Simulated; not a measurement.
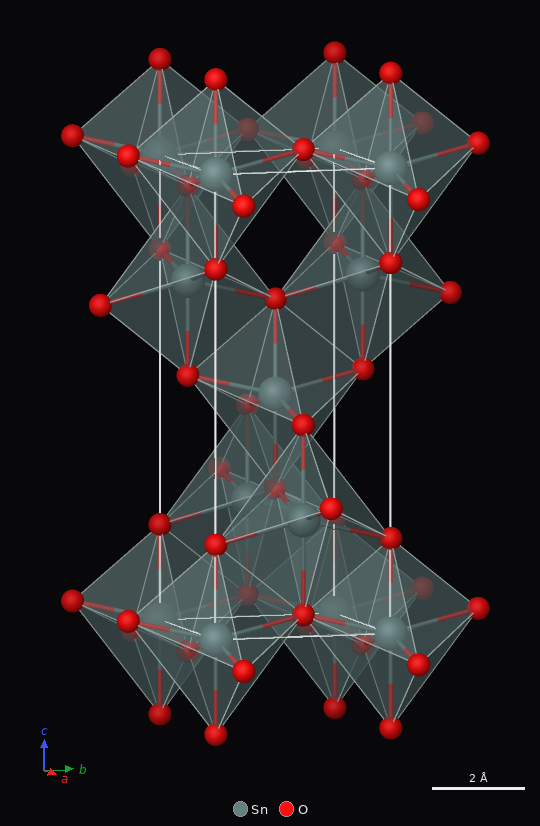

Polyhedral representation of a periodic structure, projected slightly off an axis. The edges of the conventional unit cell are marked. Some atoms of the next cells are drawn as well.

SnO₂, anatase, space group I4_1/amd (No. 141), a = 3.999 Å, b = 3.999 Å, c = 10.203 Å, α = 90.00°, β = 90.00°, γ = 90.00°. Provenance: a structure type filled with these elements by a generator (whether the compound takes this form wasn't checked). Earlier steps of the study may have refined or changed the cell and positions. A calculation with the program used it as input.

This one geometry was computed with an electronic-structure code (DFT, plane waves, PAW) at six levels of theory: r2SCAN0, PBE with spin-orbit coupling, PBE0, LDA, dielectric-dependent PBE0 (fraction 1/eps_inf of PBE) and r2SCAN. It was relaxed beforehand with r2SCAN.

Question: Which level gives the highest pressure at this volume, and what does that say about its equilibrium volume?

Answer: Highest: PBE with spin-orbit coupling (6.7 GPa), which points to the largest equilibrium volume. Lowest, with the smallest volume: r2SCAN0 (-5.2 GPa). Levels within 0.5 GPa of each other can't be told apart.

Question: How does the band gap change with the level of theory?

Answer: LDA: a gap of 1.54 eV, indirect; PBE with spin-orbit coupling: a gap of 1.71 eV, indirect; r2SCAN: a gap of 2.33 eV, indirect; dielectric-dependent PBE0 (fraction 1/eps_inf of PBE): a gap of 4.03 eV, indirect; PBE0: a gap of 4.11 eV, indirect; r2SCAN0: a gap of 4.54 eV, indirect.

Question: Collect the results in a table.

Answer:
| level | cutoff (eV) | k-mesh of the run's cell | gap (eV) | pressure (GPa) |
| --- | --- | --- | --- | --- |
| r2SCAN0 | 500 | 6×6×6 | 4.54 | -5.2 |
| PBE with spin-orbit coupling | 420 | 10×10×10 | 1.71 | 6.7 |
| PBE0 | 420 | 6×6×6 | 4.11 | -1.4 |
| LDA | 420 | 10×10×10 | 1.54 | -3.1 |
| dielectric-dependent PBE0 (fraction 1/eps_inf of PBE) | 420 | 6×6×6 | 4.03 | -1.1 |
| r2SCAN | 500 | 10×10×10 | 2.33 | 0.0 |

Gaps are taken on the k-mesh, the band path or extra points of each run.

Time and hardware: 6 timed runs behind this (inputs of 6 atoms) took 5.1 s to 3 min of wall time each (median 66 s), on 2 threads of AMD EPYC 7R13 (Zen 3), plus one NVIDIA H100 GPU for 4 of the runs. Among them: LDA single point, 5.1 s on 2 threads; r2SCAN single point, 15 s on 2 threads; PBE0 single point, 1.9 min on one NVIDIA H100 GPU, with 2 threads; r2SCAN0 single point, 3 min on one NVIDIA H100 GPU, with 2 threads. The times give a sense of scale, and aren't a controlled comparison. The hosts were shared, so the times are rough. The program was a development build.
